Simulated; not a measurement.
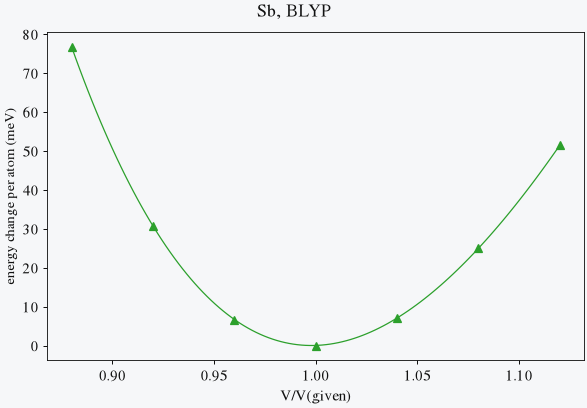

Energy change per atom against V/V(given) for Sb, space group P6_3/mmc (No. 194).

V(given) is 30.35 Å³/atom.

A third-order Birch–Murnaghan fit gives V0 = 30.29 Å³/atom, B0 = 45.5 GPa and B′ = 4.8. The energy change per atom is 76.67 meV at V/V(given) 0.88 and 51.45 meV at 1.12; the lowest computed point is at V/V(given) 1.00 (0.00 meV).

How it was computed, with an electronic-structure code: plane-wave DFT, scalar-relativistic PAW made under PBE with cores redone for the functional, no dispersion; the given relaxed cell is scaled uniformly, energy at zero smearing counts from the unscaled cell, pressure at the given Fermi-Dirac smearing is positive in compression. Level: BLYP, no spin polarisation.

- wave cutoff: 420 eV
- smearing width: 0.1 eV
- k mesh: 12×12×3

Cell as given: a = 3.437 Å, b = 3.437 Å, c = 11.864 Å, α = 90.00°, β = 90.00°, γ = 120.00°; 4 atoms.

Cost: 7 timed runs behind this (BLYP equation of state; inputs of 4 atoms) took 4.3 to 5.1 s of wall time each (median 4.5 s), on 2 threads of Arm Neoverse V2. The hosts were shared with other jobs. The program was a development build.
